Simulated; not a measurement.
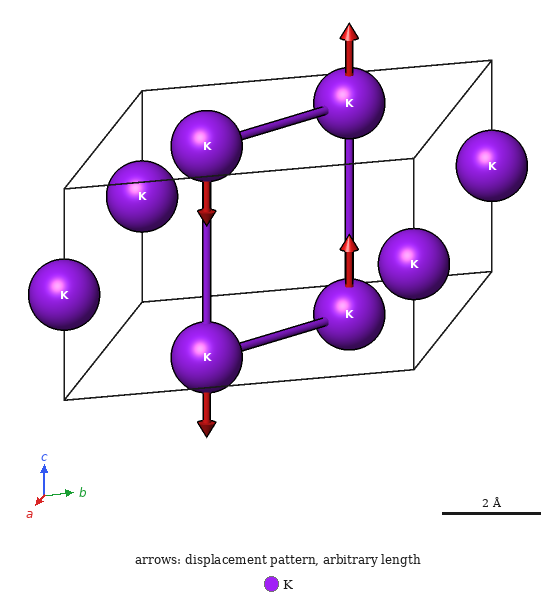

The lowest optical mode of solid K (a generated structure), space group P6/mmm (No. 191), at the zone centre. Displacements are drawn as red arrows; their common scale and sign are arbitrary. A ball-and-stick model of the cell of the calculation, seen slightly off an axis.

Level of theory: DFT PBE, scalar-relativistic, plane waves, PAW. (plane-wave cutoff 420 eV; k-point mesh 6 × 6 × 10; occupations fermi dirac; smearing width 0.15 eV; no spin polarisation)

The frequencies depend somewhat on the k-mesh and the smearing.

Is the structure stable against all modes at this point?

No. This is the B₁g mode at 26i cm⁻¹, the lowest optical level, silent by symmetry (neither infrared- nor Raman-active). The K (1b) atoms stay at rest; all motion is along c; atoms of one kind move against one another, with no net shift of their sublattice. The frequency is imaginary, so the structure is unstable against this distortion. Freezing in the drawn pattern lowers the space group from P6/mmm to P-3m1 (No. 164).

The PBE phonon run behind this needed 8.5 min of wall time on one thread of Arm Neoverse N1, with a peak memory of 1.2 GiB. Launch command: `dft run input.yaml --threads 1 --pin off --max-ram 2560MiB --backend cpu --events-out ev --progress --plain --runs-dir out`. The host was shared, so the time is rough. The program was a development build.
